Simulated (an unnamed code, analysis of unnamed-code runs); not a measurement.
**SrCl2(111): segregation of Rb_Sr**

How does the energy of Rb_Sr change with depth under the (111) face of SrCl2? Model: a cell of 36 host atoms with 1 Sr taken out and 1 Rb put in, a symmetric slab with vacuum.

Method: plane-wave PAW DFT, PBE and LDA; a slab with vacuum, neutral defects, in the unnamed code.

## Step 1: The structure

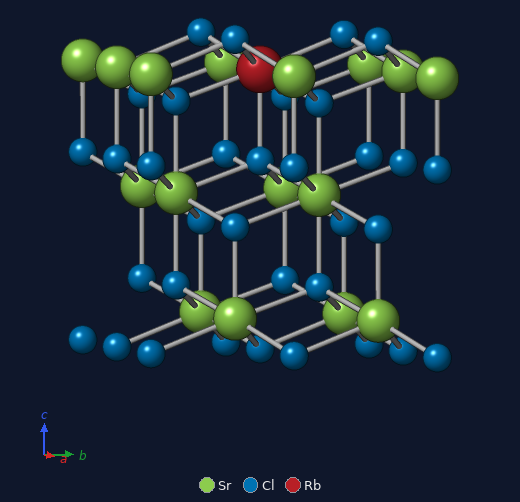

The starting structure, seen from the side, with the c axis up (strontium green, chlorine blue, rubidium red). Bonds to atoms that aren't drawn are left out. Some periodic images of atoms are drawn too.

The cell holds 36 atoms: 11 Sr, 24 Cl and 1 Rb. Its edges and angles: a = 9.899 Å, b = 9.899 Å, c = 23.000 Å, α = 90.0°, β = 90.0°, γ = 60.0°. It derives from SrCl2 (space group Fm-3m), repeated 2×2×1. Vacuum lies along c. Nearest the centre at fractional (0.501, 0.499, 0.677): Rb28 at 0.00 Å, Cl26 at 3.03 Å, Cl35 at 3.03 Å, Cl17 at 3.03 Å, Cl32 at 3.03 Å, Cl15 at 3.07 Å, Cl6 at 3.07 Å, Cl24 at 3.07 Å.

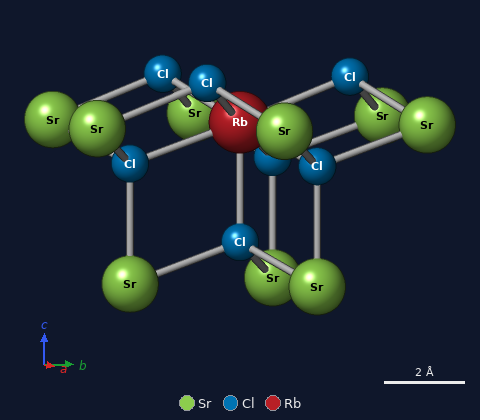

The atoms within 5 Å of the centre.

As a file:

```xyz
36
Lattice="9.8988 0.0000 0.0000 4.9494 8.5726 0.0000 0.0000 0.0000 23.0000" Properties=species:S:1:pos:R:3
Sr    0.0038   -0.0145   15.5761
Sr    4.9534    2.8435    7.4401
Sr    2.4795    1.4163   11.5103
Cl    2.4816    1.4156    8.4582
Cl    0.0051   -0.0122   12.5414
Cl    4.9567    2.8440   16.7066
Cl    4.9539    2.8454   10.4788
Cl    2.4815    1.4154   14.5604
Cl    0.0041   -0.0129    6.3175
Sr    2.4796    4.2712   15.5782
Sr    7.4303    7.1288    7.4443
Sr    4.9527    5.7035   11.5083
Cl    4.9519    5.6999    8.4583
Cl    2.4800    4.2718   12.5413
Cl    7.4307    7.1302   16.7024
Cl    7.4284    7.1295   10.4768
Cl    4.9534    5.7015   14.5596
Cl    2.4786    4.2726    6.3122
Sr    4.9557   -0.0124   15.5783
Sr    9.9046    2.8461    7.4430
Sr    7.4284    1.4195   11.5112
Cl    7.4270    1.4175    8.4593
Cl    4.9552   -0.0133   12.5401
Cl    9.9040    2.8434   16.7029
Cl    9.9045    2.8453   10.4763
Cl    7.4286    1.4152   14.5615
Cl    4.9557   -0.0153    6.3134
Rb    7.4297    4.2736   15.5776
Sr   12.3791    7.1325    7.4414
Sr    9.9051    5.7021   11.5121
Cl    9.9063    5.7021    8.4594
Cl    7.4303    4.2752   12.5429
Cl   12.3795    7.1301   16.7060
Cl   12.3797    7.1317   10.4785
Cl    9.9060    5.7017   14.5603
Cl    7.4294    4.2748    6.3174
```

The cell's shortest repeat is 9.9 Å.

## Step 2: The clean slab

The slab is cut stoichiometric, symmetric and without a dipole, at the in-plane lattice of the database's bulk structure, and all its atoms relax. Miller indices refer to pymatgen's conventional standard cell, whose axes can be ordered otherwise than in the space-group symbol.

Contents of slab/input.yaml:

```yaml
crystal:
  lattice:
    - [4.94939, 0.0, 0.0]
    - [2.474695, 4.286298, 0.0]
    - [0.0, 0.0, 23.0]
  atoms:
    - { symbol: Sr, position: [0.0, 0.0, 0.6757026] }
    - { symbol: Sr, position: [0.6666667, 0.6666667, 0.3242974] }
    - { symbol: Sr, position: [0.3333333, 0.3333333, 0.5] }
    - { symbol: Cl, position: [0.3333333, 0.3333333, 0.368223] }
    - { symbol: Cl, position: [0.0, 0.0, 0.5439257] }
    - { symbol: Cl, position: [0.6666667, 0.6666667, 0.7196283] }
    - { symbol: Cl, position: [0.6666667, 0.6666667, 0.4560743] }
    - { symbol: Cl, position: [0.3333333, 0.3333333, 0.631777] }
    - { symbol: Cl, position: [0.0, 0.0, 0.2803717] }
basis:
  ecutwfc: 420
  xc_grid: 2
hamiltonian:
  xc: pbe
kpoints:
  mp_grid: { grid: [4, 4, 1] }
scf:
  occupations: { method: fermi_dirac, width: 0.01 }
  max_iter: 80
relax:
  f_tol: 0.01
  max_steps: 100
  random_displacement: { amplitude: 0.03, seed: 6722 }
output:
  forces: true
  eigenvalues: true
```

Started as:

```sh
> dft run input.yaml --threads 4 --pin off --max-ram 10362MiB --backend cpu --events-out ev --progress --plain --runs-dir out
```

Numbers of over 12 decimals in the logs are rounded to 6 here.

What it wrote:

```text
[... repeated set-up lines and file paths are left out, and long positions are rounded to six places ...]
The last accepted step is kept in <dir> (removed where the run ends without a failure and the disk answers)
Engine: dft, aarch64-unknown-linux-gnu
Pseudopotentials: kind: paw
Pseudopotential: Sr, paw, valence charge 10, recommended cutoff 420 eV (normal), Sr.paw
Pseudopotential: Cl, paw, valence charge 7, recommended cutoff 420 eV (normal), Cl.paw
Functional definition: PBE
  parameter kappa = 0.804
  parameter beta = 0.066725
  exchange = pbe_x(kappa = kappa, mu = beta*pi^2/3)
  correlation = pbe_c(beta = beta)
Crystal: 9 atoms, lattice volume = 487.935 Å³
Basis set: ecut = 420 eV, 9539 PW (Γ), exchange–correlation on 72×72×320 points (8 copies of the dense FFT grid, shifted against one another)
Bands: 45, of which v1, the nominal top of the filled ones, is band 36 counted from 1 (35 counted from 0)
Symmetry: 1 space group operations
k-points: 10 of 16 (time reversal used)
Non-local potential: Sr, projectors of the file, l = 0: 3, l = 1: 2, l = 2: 2
Non-local potential: Cl, projectors of the file, l = 0: 2, l = 1: 2, l = 2: 2
PAW form: soft (Blöchl's): semilocal exchange-correlation on the pseudo side does not see the compensation charge
PAW one-centre angular grid: Sr, 110 points (default); XC on 64 Gauss nodes
PAW one-centre angular grid: Cl, 110 points (default); XC on 64 Gauss nodes
Initial density: superposition of atomic densities (neutral atoms: chi_scale 0, normalization atom), corrected by the library's trained network
Initial wavefunctions: pseudopotential atomic-orbital guess
Functional: x = pbe(κ = 0.804, μ = 0.219515), c = pbe(β = 0.066725)
SCF iter   1: F=—  HF=-17131.721943 eV  |F-HF|=—  |Δ(HF+E_count)|=         —  Δρ=4.09e-4  dr2=1.73e-3  ethr=1.77e-3  ⟨swp⟩=16.6  Hψ=3171  notcnv=0
preconditioner: auto → Resta (q_TF=auto, 1.983 Å⁻¹)  ε∞=2.0  [insulator: Δε(μ)=5.071 eV  Ē_g=13.485 eV  σ=0.010 eV  W_gap=1.00  n_scr=68 (ndim 8)  ℏωp=13.7 eV  f_vac=0.469  D(μ)=0.00/eV (n_scr^D=0)  ε∞_Penn≈2.0  vacuum switching on, ρ_ref=1.3e-2 e/Å³]
SCF iter   2: F=—  HF=-17131.724381 eV  |F-HF|=—  |Δ(HF+E_count)|=   2.44e-3  Δρ=2.25e-4  dr2=3.64e-4  ethr=2.41e-6  ⟨swp⟩=4.4  Hψ=1426  notcnv=0  defer=24
SCF iter   3: F=—  HF=-17131.724686 eV  |F-HF|=—  |Δ(HF+E_count)|=   3.06e-4  Δρ=8.84e-5  dr2=3.48e-5  ethr=5.06e-7  ⟨swp⟩=3.0  Hψ=880  notcnv=0  defer=24
SCF iter   4: F=—  HF=-17131.724758 eV  |F-HF|=—  |Δ(HF+E_count)|=   7.18e-5  Δρ=2.58e-5  dr2=2.81e-6  ethr=4.84e-8  ⟨swp⟩=2.4  Hψ=710  notcnv=0  defer=24
iter 5 did not close the SCF: its close was put off for the readings that it lacked (scf_convergence_deferred on its scf_iter line)
[...]
SCF 1 converged in 8 iterations: F = -17131.724768 eV  dr2 = 3.72e-11
[...]
relax step   1: F+E_penalty+E_count = -17131.72476796 eV  Δ(F+E_penalty+E_count) = +0.000e0 eV  max|allowed force component| = 2.743e-1 eV/Å  Δτ_max = 0.0000 Å  (8 SCF iters, dr2 threshold 2.50e-6 eV, accepted)
[...]
relax step   2: F+E_penalty+E_count = -17131.75339777 eV  Δ(F+E_penalty+E_count) = -2.863e-2 eV  max|allowed force component| = 1.984e-1 eV/Å  Δτ_max = 0.1338 Å  (6 SCF iters, dr2 threshold 4.70e-6 eV, accepted)
[...]
relax step   4: F+E_penalty+E_count = -17131.76298087 eV  Δ(F+E_penalty+E_count) = -5.295e-4 eV  max|allowed force component| = 4.862e-3 eV/Å  Δτ_max = 0.0132 Å  (5 SCF iters, accepted)
SCF converged after 5 iterations
Free energy (F): -17131.762981 eV
Harris-Foulkes:  -17131.762981 eV  (|F-HF|=3.96e-9)
Internal energy: -17131.762981 eV  (E = F + TS)
E sigma→0 (E₀):  -17131.762981 eV
Fermi energy:    0.741585 eV
--- Per-component energies (eV) ---
  E_band       = -789.709272
  E_kinetic    = 1700.048082
  E_local      = -22858.390575  (includes V_loc(G=0)·N_el)
  E_nonlocal   = 775.881839
  E_hartree    = 10458.499608
  E_xc         = -1164.804483
  E_vxc        = -1220.730166  (∫ρ·V_xc dr)
  E_paw        = -12039.918023  (= ΣΔE_a)
  E_vpaw       = -103.513800  (= ΣTr[D̂ρ^β])
  E_aug_tail   = 0.000537  (compensation charges beyond the density's cutoff)
  E_ewald      = 5996.920036
  E_smearing   = -0.000000  (= −TS)
  E_closure    = 0.000000  (closes the sum)
  Σ components = -17131.762981   (vs F -17131.762981, Δ=0.00e0)
--- Forces (eV/Å), atoms counted from 1 ---
  atom   1  Sr     0.00021847    -0.00056348    -0.00022340
  atom   2  Sr     0.00092165    -0.00085834    -0.00181049
  atom   3  Sr     0.00067519    -0.00138389     0.00009697
  atom   4  Cl    -0.00018973     0.00068075    -0.00169329
  atom   5  Cl     0.00012179     0.00047833    -0.00323532
  atom   6  Cl    -0.00088174    -0.00037887     0.00139198
  atom   7  Cl     0.00022678     0.00118562     0.00486163
  atom   8  Cl     0.00029305     0.00099642     0.00215523
  atom   9  Cl    -0.00137058    -0.00015080    -0.00154758
  max |Σ_I F_I| component: 1.49e-5 eV/Å
--- Band table (eV; the first three rows and the last of 10) ---
  k-point 0: bands = ["-34.8768", "-34.8746", "-34.7589", "-17.0347", [... 37 left out ...] "4.6293", "4.6294", "4.7968", "4.7970"]
  k-point 1: bands = ["-34.8758", "-34.8737", "-34.7580", "-17.0165", [... 37 left out ...] "4.7054", "4.9523", "4.9796", "5.1482"]
  [... further k-points left out ...]
--- Relaxed structure (4 steps of the walk, 4 accepted, 0 SCFs on fresh bases) ---
  F+E_penalty+E_count = -17131.76298087 eV   max|allowed force component| = 4.862e-3 eV/Å
  atoms:
    - { symbol: Sr, position: [0.002582, -0.003017, 0.677225] }
    - { symbol: Sr, position: [0.669207, 0.663727, 0.323646] }
    - { symbol: Sr, position: [0.335763, 0.330347, 0.500415] }
    - { symbol: Cl, position: [0.335984, 0.330269, 0.367864] }
    - { symbol: Cl, position: [0.002533, -0.003107, 0.545293] }
    - { symbol: Cl, position: [0.669352, 0.663655, 0.726208] }
    - { symbol: Cl, position: [0.669223, 0.663524, 0.455532] }
    - { symbol: Cl, position: [0.335950, 0.330208, 0.632985] }
    - { symbol: Cl, position: [0.002765, -0.002984, 0.274663] }
```

Elapsed: 26 s, on 4 threads of Arm Neoverse V1, shared host; peak memory 0.88 GiB.

Step by step:

```csv
step,energy less that of the first step (eV),largest force component (eV/Å)
1,0.0000,0.2743
2,-0.0286,0.1984
3,-0.0377,0.0245
4,-0.0382,0.0049
```

The atoms that moved most (Å, from the sites as typed, ahead of the random displacement, the mean shift of all atoms taken out):

```csv
atom,dx,dy,dz,length
Cl6,0.001,0.000,0.142,0.142
Cl9,0.001,0.000,-0.141,0.141
Sr1,0.000,0.000,0.025,0.025
Sr2,0.000,0.000,-0.025,0.025
Cl7,0.000,0.000,-0.022,0.022
Cl5,0.000,0.000,0.022,0.022
Cl4,0.000,0.000,-0.018,0.018
Cl8,0.000,0.000,0.018,0.018
```

With the common shift taken out, atoms move by up to 0.14 Å from the bulk-cut sites, and by up to 0.14 Å along the normal.

On a dense mesh the slab's energy differs by under 1 meV an atom, so the sampling is kept; the layers are compared at one sampling, where most of this error should cancel, which was not tested.

## Step 3: Does the supercell reconstruct?

The clean supercell is relaxed from displaced atoms, since a reconstruction that only the larger cell allows would otherwise be counted to the defect.

Contents of pristine.relax/input.yaml:

```yaml
crystal:
  lattice:
    - [9.89878, 0.0, 0.0]
    - [4.94939, 8.572596, 0.0]
    - [0.0, 0.0, 23.0]
  atoms:
    - { symbol: Sr, position: [0.00129076, -0.00150845, 0.67722526] }
    - { symbol: Sr, position: [0.33460347, 0.33186347, 0.32364612] }
    - { symbol: Sr, position: [0.16788172, 0.16517371, 0.50041491] }
    - { symbol: Cl, position: [0.16799192, 0.16513453, 0.36786355] }
[... 26 atom lines left out ...]
    - { symbol: Cl, position: [0.66799192, 0.66513453, 0.36786355] }
    - { symbol: Cl, position: [0.50126669, 0.4984463, 0.5452929] }
    - { symbol: Cl, position: [0.8346758, 0.83182737, 0.72620755] }
    - { symbol: Cl, position: [0.83461161, 0.83176177, 0.4555316] }
    - { symbol: Cl, position: [0.66797497, 0.66510396, 0.63298496] }
    - { symbol: Cl, position: [0.50138233, 0.49850808, 0.27466334] }
basis:
  ecutwfc: 420
  xc_grid: 2
hamiltonian:
  xc: pbe
kpoints:
  mp_grid: { grid: [2, 2, 1] }
scf:
  occupations: { method: fermi_dirac, width: 0.01 }
  max_iter: 100
output:
  forces: true
relax:
  f_tol: 0.015
  max_steps: 80
  random_displacement: { amplitude: 0.05, seed: 6731 }
```

What it wrote:

```text
[...]
Crystal: 36 atoms, lattice volume = 1951.740 Å³
Basis set: ecut = 420 eV, 38177 PW (Γ), exchange–correlation on 144×144×320 points (8 copies of the dense FFT grid, shifted against one another)
Bands: 180, of which v1, the nominal top of the filled ones, is band 144 counted from 1 (143 counted from 0)
Symmetry: 1 space group operations
k-points: 4
[...]
SCF iter   1: F=—  HF=-68526.926036 eV  |F-HF|=—  |Δ(HF+E_count)|=         —  Δρ=4.12e-4  dr2=5.43e-3  ethr=1.77e-3  ⟨swp⟩=17.2  Hψ=5229  notcnv=0  defer=18
[...]
SCF iter   6: F=-68526.943783 eV  HF=-68526.943783 eV  |F-HF|=5.09e-8  |Δ(HF+E_count)|=   7.67e-7  Δρ=1.71e-6  dr2=7.94e-8  ethr=1.87e-10  ⟨swp⟩=2.0  Hψ=2335  notcnv=0
SCF 1 converged in 6 iterations: F = -68526.943783 eV  dr2 = 7.94e-8
[...]
- { symbol: Cl, position: [0.334857, 0.331869, 0.455260] }
    - { symbol: Cl, position: [0.168501, 0.165059, 0.632725] }
    - { symbol: Cl, position: [0.001527, -0.001552, 0.274336] }
    - { symbol: Sr, position: [0.001737, 0.498187, 0.676974] }
    - { symbol: Sr, position: [0.335205, 0.831530, 0.323326] }
    - { symbol: Sr, position: [0.168041, 0.665272, 0.500024] }
    - { symbol: Cl, position: [0.168168, 0.664853, 0.367416] }
    - { symbol: Cl, position: [0.001747, 0.498255, 0.544934] }
[...]
- { symbol: Sr, position: [0.501720, -0.001493, 0.676979] }
    - { symbol: Sr, position: [0.834956, 0.331946, 0.323269] }
    - { symbol: Sr, position: [0.668012, 0.165533, 0.500147] }
[...]
- { symbol: Sr, position: [0.501668, 0.498469, 0.676947] }
    - { symbol: Sr, position: [0.834926, 0.831964, 0.323201] }
    - { symbol: Sr, position: [0.668432, 0.665100, 0.500188] }
[...]
- { symbol: Cl, position: [0.835103, 0.831687, 0.726009] }
    - { symbol: Cl, position: [0.835027, 0.831873, 0.455250] }
    - { symbol: Cl, position: [0.668539, 0.665053, 0.632719] }
    - { symbol: Cl, position: [0.501568, 0.498614, 0.274330] }
[key lines of the parts left out:]
SCF converged after 3 iterations
Free energy (F): -68527.051842 eV
Fermi energy:    0.740916 eV
```

The job ended after 88 s (4 threads; peak memory 5.9 GiB; 5.6 min of CPU time).

Atoms end at most 0.01 Å from the small cell's positions, so the small cell's structure is at least a local minimum.

[end of part 1 of 3]

[Logs are printed without paths, hosts, clocks, repeated set-up lines and the standing remarks that a program may print on its own settings, such as how far it seeks lower states.]

[Hosts, paths, dates, database ids (printed as entryN), source tags and the programs' standing remarks are cut or masked in the printed files.]

[Maps of the electrostatic potential energy from the unnamed code leave out the sawtooth potential of an applied field or a dipole correction, so their vacuum need not be flat.]
